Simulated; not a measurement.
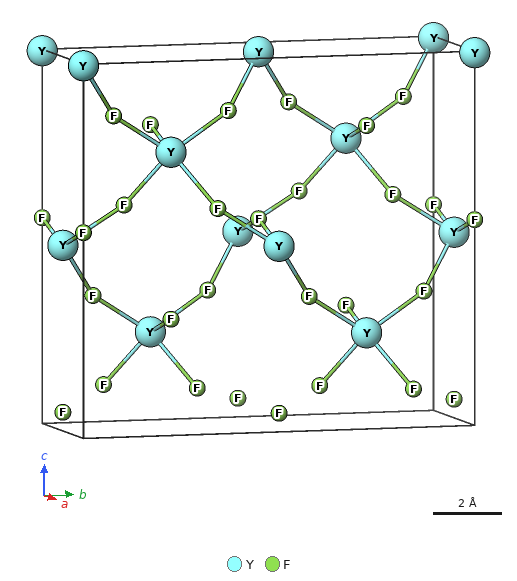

Phonons of solid YF₃ (a generated structure), space group Fdd2 (No. 43), at the zone centre. The picture is a ball-and-stick view of the conventional cell (4 times the calculation's cell), seen slightly off an axis. Lengths and directions refer to the drawn axes.

All numbers below come from an electronic-structure code, DFT PBE, scalar-relativistic, plane waves, PAW. Settings: plane-wave cutoff 420 eV; k-point mesh 6 × 6 × 6; occupations fixed; no spin polarisation.

Frequencies are those without the non-analytic (LO–TO) term.

Q: Give the spectrum at this point.

A: The calculation's cell holds 8 atoms, so there are 21 optical modes, in 20 levels when close ones are counted together. No level is unstable.

| level | symmetry | frequency (cm⁻¹) | activity |
| --- | --- | --- | --- |
| 1 | B₁ | 44 | infrared- and Raman-active |
| 2 | B₂ | 84 | infrared- and Raman-active |
| 3 | B₂ | 113 | infrared- and Raman-active |
| 4 | A₂ | 127 | Raman-active |
| 5 | B₁ | 144 | infrared- and Raman-active |
| 6 | A₁ | 155 | infrared- and Raman-active |
| 7 | A₁ | 167 | infrared- and Raman-active |
| 8 | A₂ | 169 | Raman-active |
| 9 | B₂ | 183 | infrared- and Raman-active |
| 10 | B₁ | 204 | infrared- and Raman-active |
| 11 | B₂ | 212 | infrared- and Raman-active |
| 12 | two close modes | 241 | not assigned |
| 13 | B₁ | 283 | infrared- and Raman-active |
| 14 | A₂ | 289 | Raman-active |
| 15 | B₁ | 377 | infrared- and Raman-active |
| 16 | B₂ | 394 | infrared- and Raman-active |
| 17 | A₁ | 397 | infrared- and Raman-active |
| 18 | B₂ | 399 | infrared- and Raman-active |
| 19 | B₁ | 414 | infrared- and Raman-active |
| 20 | A₂ | 519 | Raman-active |

The displacement patterns, 6 of the levels:

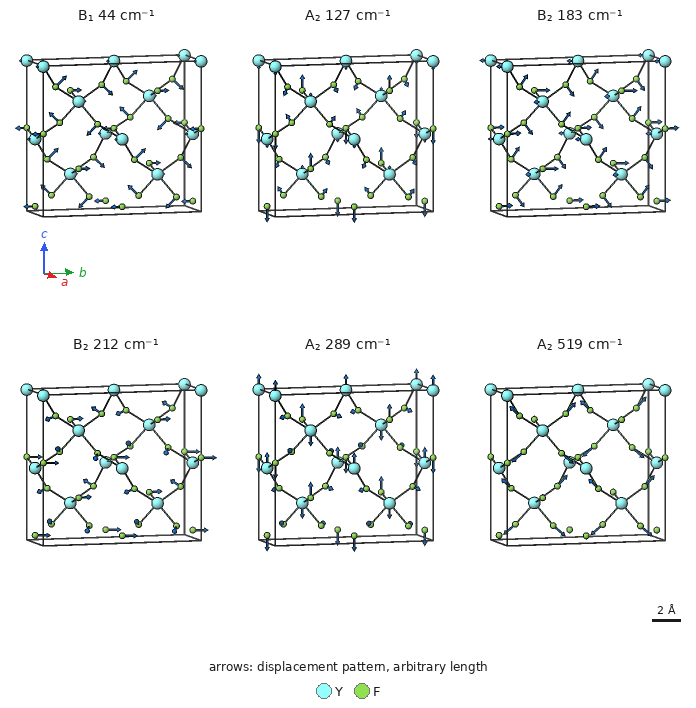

The PBE phonon run behind this took 22 min on 4 threads of Arm Neoverse V2, with a peak memory of 2.7 GiB. The command was `dft run input.yaml --threads 4 --pin off --max-ram 8192MiB --backend cpu --events-out ev --progress --plain --runs-dir out`. The host was shared, so the time is rough. The program was a development build.
